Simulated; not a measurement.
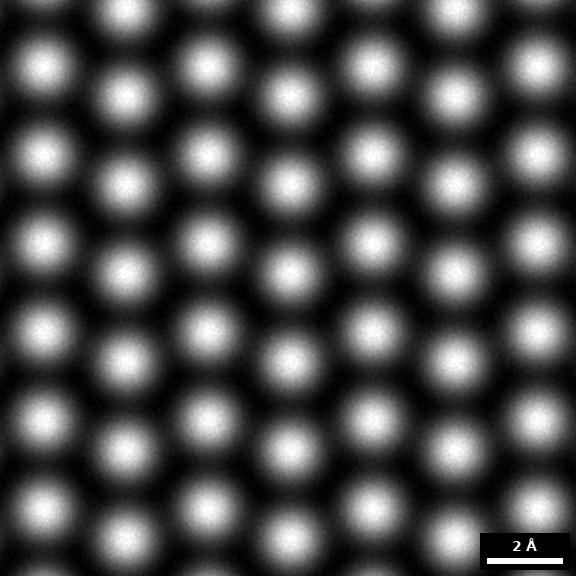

Z-contrast image of Rh (P6_3/mmc, No. 194) along [100]. Simulated incoherent Z contrast: every atom adds Z^1.8 spread by a probe of 1.30 Å full width; channelling and multiple scattering are left out. The probe carries 15 % of its weight in a tail 2.5 times as wide. Shot noise was added. Model: the geometry relaxed with the program, DFT, RPBE, plane waves (420 eV) with PAW, scalar-relativistic; the starting structure was generated, so it need not be a known form of this composition.

What can be read from this image?

Answer. The columns repeat on a rectangular net of 2.38 × 4.42 Å (plane group p2mg). All columns are alike (Rh). The shortest distance between visible columns is 2.35 Å in projection. Along the beam the structure repeats every 2.74 Å (by the cell; the image doesn't show it).

Timing: the RPBE relaxation behind this (2 atoms in its input) took 5.6 s of wall time on 2 threads of Intel Xeon Platinum 8488C (Sapphire Rapids). The host was shared, and the program was a development build.
